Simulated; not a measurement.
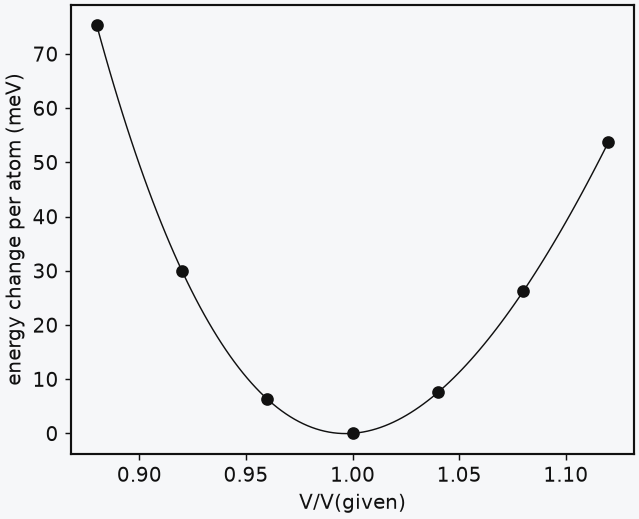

Plotted: energy change per atom against V/V(given) for Se, space group P6_3/mmc (No. 194).

Structure:
```
CELL_PARAMETERS angstrom
3.70062 0.00000 0.00000
-1.85031 3.20483 0.00000
0.00000 0.00000 3.85584
ATOMIC_POSITIONS crystal
Se 0.33333 0.66667 0.25000
Se 0.66667 0.33333 0.75000
```

Calculation: plane-wave DFT, scalar-relativistic PAW made under PBE with cores redone for the functional, no dispersion; the given relaxed cell is scaled uniformly, energy at zero smearing counts from the unscaled cell, pressure at the given Fermi-Dirac smearing is positive in compression. Level: revPBE, no spin polarisation.

```json
{"setting": "wave cutoff", "value": "420 eV"}
{"setting": "smearing width", "value": "0.1 eV"}
{"setting": "k mesh", "value": "11×11×9"}
```

V(given) is 22.86 Å³/atom.

From this curve and the settings, what does the calculation give for the pressure at the same points?

The pressure falls from 10.21 GPa at V/V(given) 0.88 to −5.38 GPa at 1.12, and changes sign near 1.00.

```
V/V(given)  pressure (GPa)
      0.88           10.21
      0.92            5.99
      0.96            2.60
      1.00           -0.12
      1.04           -2.29
      1.08           -4.01
      1.12           -5.38
```

Timing: 7 timed runs behind this (revPBE equation of state; inputs of 2 atoms) took 1.5 to 2.5 s of wall time each (median 1.8 s), on 2 threads (processor not recorded). The program was a development build.
